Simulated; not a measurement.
**Mo: 6 runs along one coordinate**

System: Mo (Pm-3m, 1 atom in the cell).
Method: DFT, revPBE, plane waves (420 eV) with PAW, scalar-relativistic, no spin polarisation.

The 6 runs differ only in the geometry, by an even scaling of the cell at fixed fractional positions.

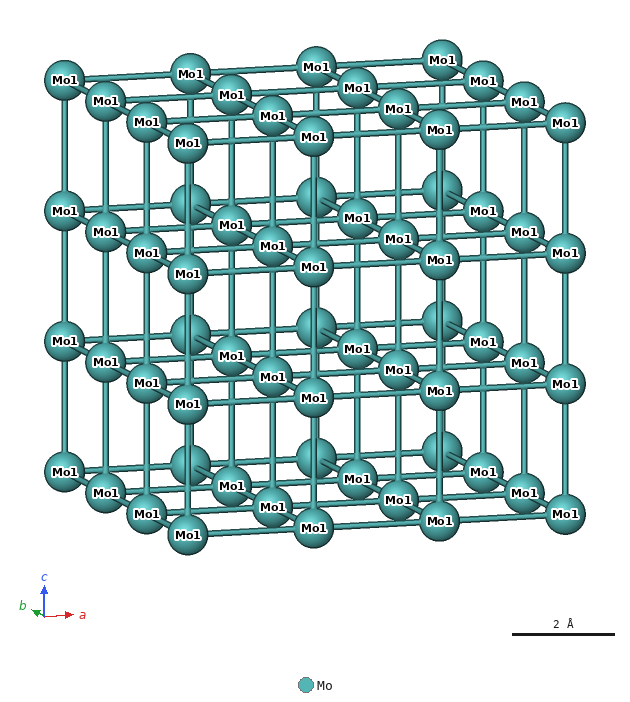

Figure 1. The structure of run 4 (ball-and-stick view of the cell of the calculation, repeated 3 × 3 × 3, seen slightly off an axis; atoms are numbered from 1 in the order of the input).

**Input of run 4**
```yaml
crystal:
  lattice:
    - [2.6137321685, 0.0, 0.0]
    - [0.0, 2.6137321685, 0.0]
    - [0.0, 0.0, 2.6137321685]
  atoms:
    - { symbol: Mo, position: [0.0, 0.0, 0.0] }
hamiltonian:
  xc: revpbe
  pseudopotentials:
    kind: paw
    paw:
      Mo: "pseudopotentials/Mo.paw"
basis:
  ecutwfc: 420
  fft_grid_basis: typed
kpoints:
  mp_grid: { grid: [14, 14, 14], shift: [0, 0, 0] }
magnetization:
  spin_polarized: false
scf:
  occupations: { method: fermi_dirac, width: 0.1 }
  lower_state_search: "off"
output:
  stress: true
```

Lattice vectors (Å) and fractional positions of run 4:
```
   2.613732    0.000000    0.000000
   0.000000    2.613732    0.000000
   0.000000    0.000000    2.613732
Mo  0.000000  0.000000  0.000000
```

Run 2 differs from it as follows:
```diff
-    - [2.6137321685, 0.0, 0.0]
-    - [0.0, 2.6137321685, 0.0]
-    - [0.0, 0.0, 2.6137321685]
+    - [2.5420867018, 0.0, 0.0]
+    - [0.0, 2.5420867018, 0.0]
+    - [0.0, 0.0, 2.5420867018]
```

**Results, with one run withheld**

```csv
run,volume per atom (Å³),"free energy per atom, from the lowest run given (meV)",pressure (GPa)
1,15.713,166.98,29.06
2,16.427,?,?
3,17.142,13.01,7.04
4,17.856,0.00,−0.92
5,19.284,63.91,−12.59
6,19.999,129.78,−16.81
```

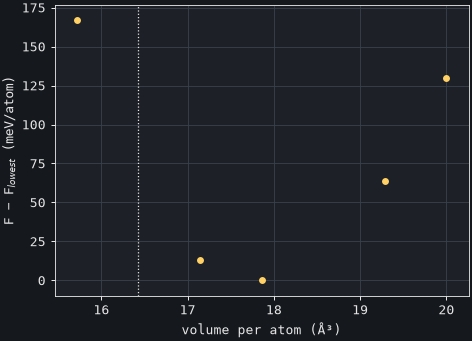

Figure 2. Free energy per atom of the runs given; the dotted line marks run 2.

What should run 2 give?

A cubic polynomial in V^(−2/3) (the Birch–Murnaghan form), fitted to the 5 runs given, misses them by at most 0.04 meV per atom. With x = V^(−2/3) − 0.14620 Å⁻², it reads F = 0.26357 − 1438.6 x + 1.0531e+06 x² + 9.4084e+05 x³ (meV per atom). At run 2 it gives 65.52 meV per atom, and the run itself gives 65.55. The slope of the fit gives a pressure −dF/dV of 16.88 GPa there, and the run prints 16.88 GPa. The fit has its minimum at 17.764 Å³ per atom, where V d²F/dV² gives 182 GPa: the bulk modulus at this level, since symmetry fixes the shape and the positions.

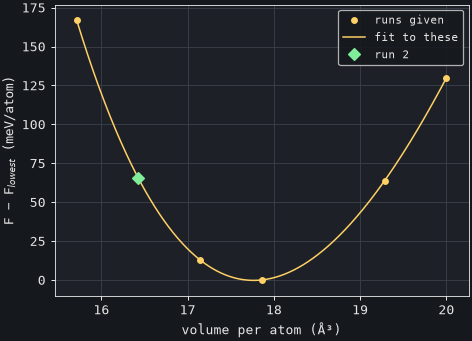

Figure 3. The fit and the withheld run.

**Output, shortened to warnings, some set-up lines, iterations and results (run 2)**
```
Basis set: ecut = 420 eV, 341 PW (Γ)
Symmetry: 48 space group operations
k-points: 120 of 2744
Initial density: superposition of atomic densities (neutral atoms: chi_scale 0, normalization atom), corrected by the library's trained network
[...]
SCF iter   1: F=—  HF=-4959.816037 eV  |F-HF|=—  |Δ(HF+E_count)|=         —  Δρ=2.79e-3  dr2=5.89e-4  ethr=1.77e-3  ⟨swp⟩=5.0  Hψ=7699  notcnv=0
SCF iter   2: F=—  HF=-4959.816279 eV  |F-HF|=—  |Δ(HF+E_count)|=   2.42e-4  Δρ=1.70e-3  dr2=2.09e-4  ethr=4.21e-6  ⟨swp⟩=2.5  Hψ=2934  notcnv=0
SCF iter   3: F=—  HF=-4959.816475 eV  |F-HF|=—  |Δ(HF+E_count)|=   1.95e-4  Δρ=3.17e-4  dr2=1.38e-5  ethr=1.50e-6  ⟨swp⟩=2.2  Hψ=1582  notcnv=0
SCF iter   4: F=—  HF=-4959.816470 eV  |F-HF|=—  |Δ(HF+E_count)|=   4.20e-6  Δρ=7.67e-5  dr2=1.39e-7  ethr=9.85e-8  ⟨swp⟩=2.9  Hψ=2175  notcnv=0
SCF iter   5: F=-4959.816471 eV  HF=-4959.816471 eV  |F-HF|=5.88e-9  |Δ(HF+E_count)|=   1.56e-7  Δρ=1.45e-5  dr2=1.90e-8  ethr=9.90e-10  ⟨swp⟩=2.0  Hψ=2168  notcnv=0
SCF iter   6: F=-4959.816471 eV  HF=-4959.816471 eV  |F-HF|=5.46e-10  |Δ(HF+E_count)|=  4.50e-10  Δρ=2.56e-6  dr2=7.43e-10  ethr=1.36e-10  ⟨swp⟩=2.0  Hψ=4187  notcnv=0
SCF 1 converged in 6 iterations: F = -4959.816471 eV  dr2 = 7.43e-10
SCF converged after 6 iterations
Free energy (F): -4959.816471 eV
Harris-Foulkes:  -4959.816471 eV  (|F-HF|=5.46e-10)
Internal energy: -4959.781792 eV  (E = F + TS)
E sigma→0 (E₀):  -4959.799131 eV
Entropy (-TS):   -0.034678 eV (-34.678 meV/atom)
Fermi energy:    19.874573 eV
--- Per-component energies (eV) ---
  E_band       = -69.710379
  E_kinetic    = 444.113353
  E_local      = -880.839383  (includes V_loc(G=0)·N_el)
  E_nonlocal   = 144.848718
  E_hartree    = 298.156454
  E_xc         = -183.796765
  E_vxc        = -229.247351  (∫ρ·V_xc dr)
  E_paw        = -3207.155720  (= ΣΔE_a)
  E_vpaw       = -144.897886  (= ΣTr[D̂ρ^β])
  E_aug_tail   = 0.000045  (compensation charges beyond the density's cutoff)
  E_ewald      = -1575.042906
  E_core_change = -0.065588  (= ΣΔE_core)
  E_smearing   = -0.034678  (= −TS)
  E_closure    = 0.000000  (closes the sum)
  Σ components = -4959.816471   (vs F -4959.816471, Δ=0.00e0)
--- Stress (GPa, compression-positive) ---
       16.879379      -0.000000       0.000000
        0.000000      16.879379       0.000000
        0.000000       0.000000      16.879379
  P = ⅓ Tr σ = 16.8794 GPa (168.794 kbar)
```

Time and hardware: 6 timed runs behind this (revPBE equation of state) needed 0.79 to 0.88 s of wall time each (median 0.83 s), on 2 threads (processor not recorded). The program was a development build.
